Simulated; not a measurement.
# PrS: single-point calculation

The run: single-point calculation of PrS (Fm-3m, 2 atoms in the cell). Method and program: DFT, PBE, paw_fr, spin-orbit coupling.

The structure was built on a prototype by a generator; it need not be a known phase. The run did not end well.

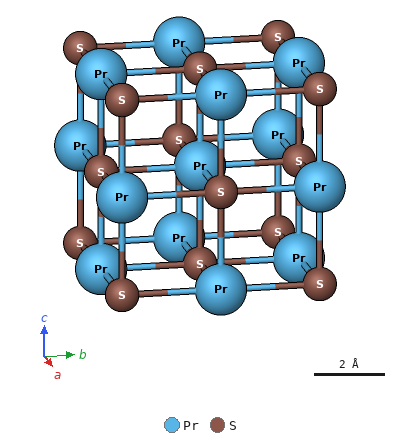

*The structure (ball-and-stick view of the cell 4 times as large as that of the calculation, set on its symmetry axes, seen slightly off an axis). An atom can appear more than once, as a periodic image.*

**Outcome**

| quantity | value |
| --- | --- |
| outcome | stopped at the time limit |
| space group (tolerance 0.01 Å) | Fm-3m (225) |
| hardware | 2 threads of Arm Neoverse V1, 24 GiB of memory available, shared host |
| wall time | 2.2 min (CPU time 4.3 min) |
| peak memory | 0.84 GiB |

Settings chosen away from the usual ones: scf.initial_density.chi_scale = 0.0, hamiltonian.pseudopotentials = {"kind": "paw_fr"}, magnetization = {"noncollinear": true, "spin_orbit": true}. The run was cut off by its time limit, so the output is incomplete. Warnings of the run: the SCF threshold is looser than advised for the printed stress; cancelled by the caller after 6 completed SCF iterations.

**Input**
```yaml
crystal:
  lattice:
    - [0.0, 2.8870897422, 2.8870897422]
    - [2.8870897422, 0.0, 2.8870897422]
    - [2.8870897422, 2.8870897422, 0.0]
  atoms:
    - { symbol: Pr, position: [0.5, 0.5, 0.5], spin: 2.0, spin_axis: [0, 0, 1] }
    - { symbol: S, position: [0.0, 0.0, 0.0] }
basis:
  ecutwfc: 420
  ecutrho_ratio: 4
kpoints:
  mp_grid: { grid: [10, 10, 10] }
hamiltonian:
  xc: pbe
  pseudopotentials: { kind: paw_fr }
scf:
  occupations: { method: gaussian, width: 0.05 }
  initial_density: { chi_scale: 0.0 }
output:
  forces: true
  stress: true
magnetization:
  noncollinear: true
  spin_orbit: true
```

Run as:
```bash
dft run input.yaml --threads 2 --pin off --max-ram 2662MiB --backend cpu --events-out ev --progress --plain --runs-dir out
```

**Output**
```
Warning: output.stress: scf.convergence.dr2_threshold = 1e-7 eV (the SCF's general default) is looser than the 2e-10 eV advised for a printed stress (1e-10 eV for each atom of the cell: 2). What an SCF threshold leaves in a stress goes as its square root, and in the free energy as the threshold itself, and one threshold admits the most on a small cell: of the crystals measured, under no hybrid functional and no lock of the moments, on runs that ended without the residual-converged pass, on stresses that held no estimate of that error, the worst erred by over 100 MPa in a component at 1e-7 eV an atom and by under 5 at 1e-10. Set scf.convergence.dr2_threshold to 2e-10 eV or tighter. The threshold is an SCF's pass mark: one that does not reach it within its budget of iterations ends unconverged, or closes short of it on a stop that the run arms, and scf.convergence.dr2_threshold's page says what that costs each kind of run
band count auto-derived: 38 (N_el = 19.0; filled up to band 19; 28 by the electrons, moments and atoms)
Engine: dft, aarch64-unknown-linux-gnu
Pseudopotentials: kind: paw_fr
Pseudopotential: Pr, paw_fr, valence charge 13, recommended cutoff 420 eV (normal), Pr.paw#standard-fr
Pseudopotential: S, paw_fr, valence charge 6, recommended cutoff 420 eV (normal), S.paw#standard-fr
Functional definition: PBE
  parameter kappa = 0.804
  parameter beta = 0.06672455060314922
  exchange = pbe_x(kappa = kappa, mu = beta*pi^2/3)
  correlation = pbe_c(beta = beta)
Crystal: 2 atoms, lattice volume = 48.129 Å³
Basis set: ecut = 420 eV, 941 PW (Γ), exchange–correlation on 60×60×60 points (8 copies of the dense FFT grid, shifted against one another)
Bands: 38, of which v1, the nominal top of the filled ones, is band 19 counted from 1 (18 counted from 0)
Symmetry: 8 space group operations + 8 with time reversal
Magnetic group: BNS 139.537 (UNI 1197), of the structure as read, at distance tolerance 3.6e-5 Å
k-points: 102 of 1000 (time reversal used)
Projection manifold: j_resolved (fully-relativistic pseudo-atomic orbitals)
Non-local potential: Pr, projectors of the file, l = 0: 3, l = 1: 4, l = 2: 4, l = 3: 6
Non-local potential: S, projectors of the file, l = 0: 2, l = 1: 4, l = 2: 4
PAW form: soft (Blöchl's): semilocal exchange-correlation on the pseudo side does not see the compensation charge
PAW one-centre angular grid: Pr, 590 points (default); XC on 64 Gauss nodes
PAW one-centre angular grid: S, 110 points (default); XC on 64 Gauss nodes
Initial density: superposition of atomic densities (chi_scale 0, normalization cell)
Starting moments: Σ|m| = 2 μB on 1 of 2 sites
Initial wavefunctions: pseudopotential atomic-orbital guess
Functional: x = pbe(κ = 0.804, μ = 0.2195149727645171), c = pbe(β = 0.06672455060314922)
SCF iter   1: F=—  HF=-7847.049869 eV  |F-HF|=—  |Δ(HF+E_count)|=         —  Δρ=1.39e-1  dr2=6.82e-1  dr2_m=2.15e0  ethr=3.10e-3  |M|=2.00e0 ∫|m|=2.06e0 μB  |m|>n=0.0e0 m-floor=0.0e0 τ_xc=0.0e0 mc-row=0.0e0  β_m=0.30  ⟨swp⟩=6.0  Hψ=19406  notcnv=0  defer=11
Mixer restart at iter 1: flushing history
preconditioner: auto → Kerker (q_TF=auto, 2.337 Å⁻¹)  [metal: Δε(μ)=0.002 eV  Ē_g=11.136 eV  σ=0.050 eV  W_gap=0.02  n_scr=14 (ndim 8)  ℏωp=22.1 eV  f_vac=0.000  D(μ)=12.92/eV (n_scr^D=282)]
spin=Noncollinear: Kerker preconditioning applied to the charge; magnetization (m_x, m_y, m_z) channels mix plain (no charge-response kernel on spin).
SCF iter   2: F=—  HF=-7847.250113 eV  |F-HF|=—  |Δ(HF+E_count)|=   2.00e-1  Δρ=1.08e-1  dr2=2.92e-1  dr2_m=1.29e0  ethr=3.10e-3  |M|=2.09e0 ∫|m|=2.15e0 μB  |m|>n=0.0e0 m-floor=0.0e0 τ_xc=1.3e-3 mc-row=0.0e0  β_m=0.65  ⟨swp⟩=2.0  Hψ=5662  notcnv=0  defer=528
SCF iter   3: F=—  HF=-7847.443231 eV  |F-HF|=—  |Δ(HF+E_count)|=   1.93e-1  Δρ=7.04e-3  dr2=2.22e-2  dr2_m=3.60e-3  ethr=1.54e-3  |M|=2.26e0 ∫|m|=2.33e0 μB  |m|>n=0.0e0 m-floor=0.0e0 τ_xc=2.5e-3 mc-row=0.0e0  β_m=0.67  ⟨swp⟩=3.0  Hψ=7241  notcnv=0  defer=776
SCF iter   4: F=—  HF=-7847.395116 eV  |F-HF|=—  |Δ(HF+E_count)|=   4.81e-2  Δρ=5.98e-3  dr2=1.90e-2  dr2_m=2.79e-3  ethr=1.17e-4  |M|=2.28e0 ∫|m|=2.36e0 μB  |m|>n=0.0e0 m-floor=0.0e0 τ_xc=2.7e-3 mc-row=0.0e0  β_m=0.84  ⟨swp⟩=2.3  Hψ=7795  notcnv=0  defer=802
SCF iter   5: F=—  HF=-7847.265622 eV  |F-HF|=—  |Δ(HF+E_count)|=   1.29e-1  Δρ=1.22e-3  dr2=1.13e-3  dr2_m=1.65e-4  ethr=1.00e-4  |M|=2.35e0 ∫|m|=2.43e0 μB  |m|>n=0.0e0 m-floor=0.0e0 τ_xc=2.8e-3 mc-row=0.0e0  β_m=0.92  ⟨swp⟩=3.0  Hψ=7917  notcnv=0  defer=802
SCF iter   6: F=—  HF=-7847.265293 eV  |F-HF|=—  |Δ(HF+E_count)|=         —  Δρ=1.76e-2  dr2=2.19e-2  dr2_m=3.68e-2  ethr=5.96e-6  |M|=2.42e0 ∫|m|=2.50e0 μB  |m|>n=0.0e0 m-floor=0.0e0 τ_xc=2.9e-3 mc-row=0.0e0  β_m=0.92  ⟨swp⟩=2.1  Hψ=7753  notcnv=0  defer=842
Mixer restart at iter 6: flushing history
SCF iter   7: F=—  HF=-7847.404157 eV  |F-HF|=—  |Δ(HF+E_count)|=   1.39e-1  Δρ=4.56e-3  dr2=1.44e-3  dr2_m=3.10e-3  ethr=5.96e-6  |M|=2.38e0 ∫|m|=2.46e0 μB  |m|>n=0.0e0 m-floor=0.0e0 τ_xc=7.0e-3 mc-row=0.0e0  β_m=0.96  ⟨swp⟩=2.9  Hψ=7421  notcnv=0  defer=843
SCF iter   8: F=—  HF=-7847.414786 eV  |F-HF|=—  |Δ(HF+E_count)|=   1.06e-2  Δρ=3.02e-3  dr2=1.03e-4  dr2_m=1.23e-3  ethr=5.96e-6  |M|=2.35e0 ∫|m|=2.43e0 μB  |m|>n=0.0e0 m-floor=0.0e0 τ_xc=1.3e-2 mc-row=0.0e0  β_m=0.98  ⟨swp⟩=2.1  Hψ=7010  notcnv=0  defer=1016
SCF iter   9: F=—  HF=-7847.417717 eV  |F-HF|=—  |Δ(HF+E_count)|=   2.93e-3  Δρ=1.32e-3  dr2=1.36e-4  dr2_m=2.17e-4  ethr=5.45e-7  |M|=2.30e0 ∫|m|=2.39e0 μB  |m|>n=0.0e0 m-floor=0.0e0 τ_xc=1.8e-2 mc-row=0.0e0  β_m=0.99  ⟨swp⟩=2.0  Hψ=6739  notcnv=0  defer=1015
SCF iter  10: F=—  HF=-7847.417662 eV  |F-HF|=—  |Δ(HF+E_count)|=         —  Δρ=1.15e-3  dr2=5.31e-4  dr2_m=1.49e-4  ethr=5.45e-7  |M|=2.29e0 ∫|m|=2.38e0 μB  |m|>n=0.0e0 m-floor=0.0e0 τ_xc=2.0e-2 mc-row=0.0e0  β_m=0.99  ⟨swp⟩=2.0  Hψ=6831  notcnv=0  defer=1122
Mixer restart at iter 10: flushing history
SCF iter  11: F=—  HF=-7847.419196 eV  |F-HF|=—  |Δ(HF+E_count)|=   1.53e-3  Δρ=5.43e-3  dr2=1.41e-2  dr2_m=3.11e-3  ethr=5.45e-7  |M|=2.25e0 ∫|m|=2.33e0 μB  |m|>n=0.0e0 m-floor=0.0e0 τ_xc=2.0e-2 mc-row=0.0e0  β_m=0.46  ⟨swp⟩=3.4  Hψ=7187  notcnv=0  defer=1269  recentre
SCF iter  12: F=—  HF=-7847.417600 eV  |F-HF|=—  |Δ(HF+E_count)|=   1.60e-3  Δρ=2.23e-4  dr2=9.67e-6  dr2_m=8.64e-6  ethr=5.45e-7  |M|=2.29e0 ∫|m|=2.37e0 μB  |m|>n=0.0e0 m-floor=0.0e0 τ_xc=2.0e-2 mc-row=0.0e0  β_m=0.79  ⟨swp⟩=2.8  Hψ=5893  notcnv=0  defer=1355
SCF iter  13: F=—  HF=-7847.417635 eV  |F-HF|=—  |Δ(HF+E_count)|=   3.55e-5  Δρ=3.34e-4  dr2=5.10e-5  dr2_m=1.31e-5  ethr=5.09e-8  |M|=2.29e0 ∫|m|=2.37e0 μB  |m|>n=0.0e0 m-floor=0.0e0 τ_xc=1.9e-2 mc-row=0.0e0  β_m=0.79  ⟨swp⟩=2.0  Hψ=5444  notcnv=0  defer=1350
SCF iter  14: F=—  HF=-7847.417637 eV  |F-HF|=—  |Δ(HF+E_count)|=   1.14e-6  Δρ=1.53e-4  dr2=9.14e-6  dr2_m=1.96e-6  ethr=5.09e-8  |M|=2.29e0 ∫|m|=2.37e0 μB  |m|>n=0.0e0 m-floor=0.0e0 τ_xc=1.9e-2 mc-row=0.0e0  β_m=0.73  ⟨swp⟩=2.0  Hψ=4470  notcnv=0  defer=1350
SCF iter  15: F=—  HF=-7847.417637 eV  |F-HF|=—  |Δ(HF+E_count)|=   7.45e-7  Δρ=1.20e-4  dr2=2.15e-6  dr2_m=1.66e-6  ethr=4.81e-8  |M|=2.29e0 ∫|m|=2.37e0 μB  |m|>n=0.0e0 m-floor=0.0e0 τ_xc=2.0e-2 mc-row=0.0e0  β_m=0.86  ⟨swp⟩=2.1  Hψ=3115  notcnv=0  defer=1349
SCF iter  16: F=—  HF=-7847.417638 eV  |F-HF|=—  |Δ(HF+E_count)|=   9.38e-7  Δρ=1.44e-4  dr2=6.89e-6  dr2_m=2.32e-6  ethr=1.13e-8  |M|=2.28e0 ∫|m|=2.37e0 μB  |m|>n=0.0e0 m-floor=0.0e0 τ_xc=2.0e-2 mc-row=0.0e0  β_m=0.41  ⟨swp⟩=2.0  Hψ=2823  notcnv=0  defer=1349
SCF iter  17: F=-7847.417599 eV  HF=-7847.417642 eV  |F-HF|=4.37e-5  |Δ(HF+E_count)|=   4.00e-6  Δρ=3.00e-4  dr2=4.24e-5  dr2_m=9.30e-6  ethr=1.13e-8  |M|=2.29e0 ∫|m|=2.37e0 μB  |m|>n=0.0e0 m-floor=0.0e0 τ_xc=2.0e-2 mc-row=0.0e0  β_m=0.54  ⟨swp⟩=2.0  Hψ=4492  notcnv=0  defer=1349  recentre
SCF iter  18: F=-7847.417638 eV  HF=-7847.417638 eV  |F-HF|=3.93e-8  |Δ(HF+E_count)|=   4.57e-6  Δρ=1.54e-5  dr2=4.82e-8  dr2_m=2.96e-8  ethr=5.26e-10  |M|=2.28e0 ∫|m|=2.37e0 μB  |m|>n=0.0e0 m-floor=0.0e0 τ_xc=2.0e-2 mc-row=0.0e0  β_m=0.77  ⟨swp⟩=8.9  Hψ=23255  notcnv=0
SCF iter  19: F=-7847.417638 eV  HF=-7847.417638 eV  |F-HF|=5.81e-9  |Δ(HF+E_count)|=   3.36e-8  Δρ=4.64e-6  dr2=8.91e-9  dr2_m=9.23e-10  ethr=2.54e-10  |M|=2.28e0 ∫|m|=2.37e0 μB  |m|>n=0.0e0 m-floor=0.0e0 τ_xc=2.0e-2 mc-row=0.0e0  ⟨swp⟩=4.2  Hψ=11411  notcnv=0
SCF 1 converged in 19 iterations: F = -7847.417638 eV  dr2 = 8.91e-9
  greatest PAW one-centre occupation: 0.988 electrons in one spin orbital (limit 2), on the Pr atom at site 0 (counted from 0), in its partial waves of l = 0
Symmetry: 4 space group operations + 4 with time reversal
k-points: 171 of 1000 (time reversal used)
Projection manifold: j_resolved (fully-relativistic pseudo-atomic orbitals)
SCF iter   1: F=—  HF=-7847.049905 eV  |F-HF|=—  |Δ(HF+E_count)|=         —  Δρ=1.39e-1  dr2=6.82e-1  dr2_m=2.15e0  ethr=3.10e-3  |M|=2.00e0 ∫|m|=2.06e0 μB  |m|>n=0.0e0 m-floor=0.0e0 τ_xc=0.0e0 mc-row=0.0e0  β_m=0.30  ⟨swp⟩=6.1  Hψ=32706  notcnv=0  defer=16
Mixer restart at iter 1: flushing history
spin=Noncollinear: Kerker preconditioning applied to the charge; magnetization (m_x, m_y, m_z) channels mix plain (no charge-response kernel on spin).
SCF iter   2: F=—  HF=-7847.250102 eV  |F-HF|=—  |Δ(HF+E_count)|=   2.00e-1  Δρ=1.08e-1  dr2=2.92e-1  dr2_m=1.29e0  ethr=3.10e-3  |M|=2.09e0 ∫|m|=2.15e0 μB  |m|>n=0.0e0 m-floor=0.0e0 τ_xc=1.3e-3 mc-row=0.0e0  β_m=0.65  ⟨swp⟩=2.0  Hψ=9510  notcnv=0  defer=859
SCF iter   3: F=—  HF=-7847.443473 eV  |F-HF|=—  |Δ(HF+E_count)|=   1.93e-1  Δρ=7.05e-3  dr2=2.23e-2  dr2_m=3.56e-3  ethr=1.54e-3  |M|=2.26e0 ∫|m|=2.33e0 μB  |m|>n=0.0e0 m-floor=0.0e0 τ_xc=2.5e-3 mc-row=0.0e0  β_m=0.67  ⟨swp⟩=3.0  Hψ=12167  notcnv=0  defer=1281
SCF iter   4: F=—  HF=-7847.395001 eV  |F-HF|=—  |Δ(HF+E_count)|=   4.85e-2  Δρ=5.97e-3  dr2=1.90e-2  dr2_m=2.80e-3  ethr=1.17e-4  |M|=2.28e0 ∫|m|=2.36e0 μB  |m|>n=0.0e0 m-floor=0.0e0 τ_xc=2.7e-3 mc-row=0.0e0  β_m=0.84  ⟨swp⟩=2.2  Hψ=13090  notcnv=0  defer=1320
SCF iter   5: F=—  HF=-7847.265604 eV  |F-HF|=—  |Δ(HF+E_count)|=   1.29e-1  Δρ=1.20e-3  dr2=1.12e-3  dr2_m=1.59e-4  ethr=1.00e-4  |M|=2.35e0 ∫|m|=2.43e0 μB  |m|>n=0.0e0 m-floor=0.0e0 τ_xc=2.9e-3 mc-row=0.0e0  β_m=0.92  ⟨swp⟩=3.0  Hψ=13323  notcnv=0  defer=1320
SCF iter   6: F=—  HF=-7847.265293 eV  |F-HF|=—  |Δ(HF+E_count)|=         —  Δρ=1.04e-2  dr2=1.80e-2  dr2_m=1.17e-2  ethr=5.92e-6  |M|=2.36e0 ∫|m|=2.44e0 μB  |m|>n=0.0e0 m-floor=0.0e0 τ_xc=2.9e-3 mc-row=0.0e0  β_m=0.92  ⟨swp⟩=2.1  Hψ=13012  notcnv=0  defer=1393
Mixer restart at iter 6: flushing history
at 1 of the mixer's solves, the last at iteration 16, it left a direction of its history that read negative out of its fit and stepped the other way along it
Step cancelled. What follows is not a result of the run: it is the report of the last solve that finished, which converged after 19 SCF iterations.
Magnetization: |M| = 2.2848 μB,  M = (-0.0000, +0.0000, +2.2848) μB
Absolute magnetization: 2.4035 μB (∫|m|, with the PAW one-centre terms)
  site 0: m = (-0.0000, -0.0000, +2.0512) μB, |m| = 2.0512 μB  (R = 1.19 Å)
  site 1: m = (+0.0000, +0.0000, -0.0275) μB, |m| = 0.0275 μB  (R = 1.19 Å)
Free energy (F): -7847.417638 eV
Harris-Foulkes:  -7847.417638 eV  (|F-HF|=5.81e-9)
Internal energy: -7847.409383 eV  (E = F + TS)
E sigma→0 (E₀):  -7847.413510 eV
Entropy (-TS):   -0.008254 eV (-4.127 meV/atom)
Fermi energy:    12.148809 eV
--- Per-component energies (eV) ---
  E_band       = -0.562656
  E_kinetic    = 448.994223
  E_local      = -667.923682  (includes V_loc(G=0)·N_el)
  E_nonlocal   = 97.326985
  E_hartree    = 231.993760
  E_xc         = -320.305536
  E_vxc        = -332.420838  (∫ρ·V_xc dr)
  E_paw        = -6253.567310  (= ΣΔE_a)
  E_vpaw       = -10.524675  (= ΣTr[D̂ρ^β])
  E_aug_tail   = 0.000002  (compensation charges beyond the density's cutoff)
  E_ewald      = -1383.927825
  E_smearing   = -0.008254  (= −TS)
  E_closure    = 0.000000  (closes the sum)
  Σ components = -7847.417638   (vs F -7847.417638, Δ=0.00e0)
--- Forces (eV/Å), atoms counted from 1 ---
  atom   1  Pr    -0.00000000     0.00000000     0.00000000
  atom   2  S     -0.00000000     0.00000000    -0.00000000
  max |Σ_I F_I| component: 5.57e-17 eV/Å
--- Stress (GPa, compression-positive) ---
       -0.148949       0.000000      -0.000000
        0.000000      -0.148949       0.000000
        0.000000       0.000000      -1.323881
  P = ⅓ Tr σ = -0.5406 GPa (-5.406 kbar)
--- Band table (eV; the first three rows and the last of 102) ---
  k-point 0: bands = ["-23.9264", "-22.9618", "-7.6688", "-7.4009", "-4.9857", "-4.6524", "-4.3693", "-4.2437", "-1.7469", "-1.7298", "8.9354", "8.9517", "9.0750", "9.0803", "9.1443", "9.1573", "12.1099", "12.4036", "12.4438", "12.4775", "12.4815", "12.5371", "12.6653", "12.6908", "12.8749", "12.8921", "12.9607", "13.3350", "13.4222", "13.4321", "13.4636", "13.5108", "13.7237", "13.8115", "13.8527", "13.8719", "13.9145", "14.1269"]
  k-point 1: bands = ["-23.9213", "-22.9563", "-7.6941", "-7.4270", "-5.0411", "-4.7084", "-4.4439", "-4.2871", "-1.5912", "-1.5531", "8.6318", "8.7089", "8.8201", "8.8474", "8.9079", "8.9470", "12.0327", "12.1575", "12.2858", "12.4570", "12.5466", "12.6953", "12.7630", "12.7783", "12.9214", "13.0102", "13.0668", "13.2316", "13.3652", "13.5140", "13.7564", "13.8274", "13.9080", "14.0273", "14.1510", "14.1650", "14.2532", "14.3176"]
  k-point 2: bands = ["-23.9080", "-22.9417", "-7.7633", "-7.4960", "-5.1925", "-4.8598", "-4.6055", "-4.3250", "-1.2150", "-1.1435", "7.8714", "7.9972", "8.3781", "8.4082", "8.4747", "8.5077", "11.9265", "12.0266", "12.1668", "12.4105", "12.5132", "12.7318", "12.8497", "12.8679", "13.2470", "13.3298", "13.4612", "13.5154", "13.6070", "13.6721", "13.7751", "13.9052", "14.0216", "14.2609", "14.5414", "14.5625", "15.2839", "15.3235"]
  k-point 101: bands = ["-23.8565", "-22.8856", "-7.8935", "-7.7018", "-5.2431", "-5.1373", "-4.9580", "-4.5176", "-1.5201", "-1.5026", "8.2948", "8.4141", "8.8301", "8.8902", "8.9687", "9.0704", "10.3925", "10.7864", "11.9403", "12.0137", "12.5845", "12.7181", "12.7264", "12.9669", "13.0530", "13.6608", "13.7314", "13.7441", "13.9510", "14.0774", "14.1512", "14.2387", "14.7753", "15.1943", "16.2256", "16.5632", "16.7804", "16.8595"]
End of that report.
Error: SIGTERM received: cancelled by the caller after 6 completed SCF iterations
```
